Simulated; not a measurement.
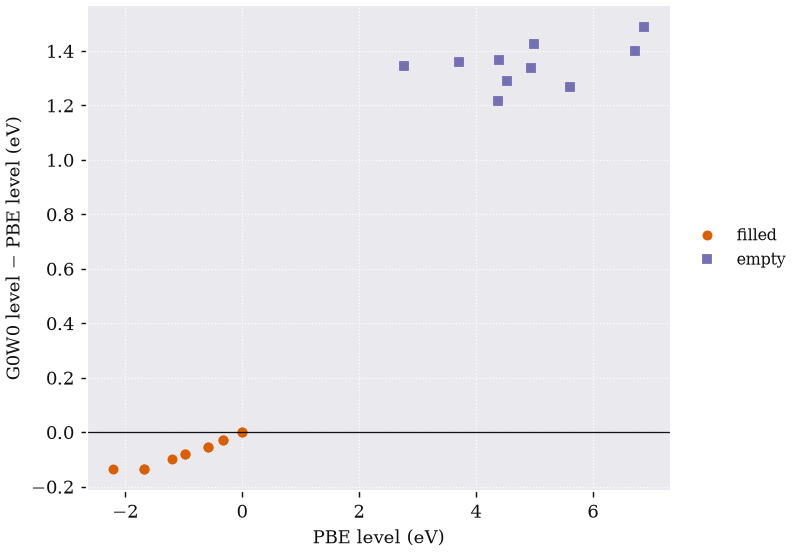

Change of each level from PBE to G0W0 against its PBE energy, both sets counted from their own valence top.

System: rocksalt MgS, space group Fm-3m, 2 atoms in the primitive cell, relaxed with r2SCAN; cubic a = 5.203 Å. Starting point: PBE, norm-conserving set, no spin polarisation, no spin-orbit coupling, 4×4×4 k mesh, 1143 eV cutoff, fixed occupations. Many-body step: G0W0 with empty bands 132, screening cutoff 140 eV and frequency treatment contour deformation.

By how much does the gap open?

Over the k points that were corrected, the smallest gap goes from 2.76 eV in PBE (Γ to X) to 4.11 eV in G0W0 (Γ to X), a change of +1.35 eV (+49 %).

Is the correction a rigid shift of the empty levels?

Counted from the valence top, the lowest empty level moves by +1.37 eV at Γ, +1.35 eV at X and +1.29 eV at L; over the 6 points that were corrected the shifts run from +1.29 to +1.43 eV: a spread of 0.14 eV on a mean of 1.36 eV, so one scissor shift describes this level well. The top filled level also moves against the valence top, by −0.14 eV at X.

What are the quasiparticle weights at the band edges?

The quasiparticle weight (renormalisation factor) lies between 0.76 and 0.81 for the top filled and first empty levels.

| k point | PBE direct gap (eV) | G0W0 direct gap (eV) |
| --- | --- | --- |
| Γ | 3.70 | 5.07 |
| X | 4.45 | 5.93 |
| L | 5.12 | 6.47 |

The k mesh is coarse (spacing up to 0.52 Å⁻¹), so the values aren't converged. Bands, cutoffs and mesh are finite, so these values aren't at the basis limit.

Timing: the run behind this (2 atoms in its input) needed 9.2 s of wall time on 2 threads of Intel Xeon 6975P-C (Granite Rapids), with a peak memory of 0.51 GiB. Command: `dft run input.yaml --threads 2 --pin off --max-ram 3686MiB --backend cpu --events-out ev --progress --plain --runs-dir out`. The host was shared with other jobs. The program was a development build.
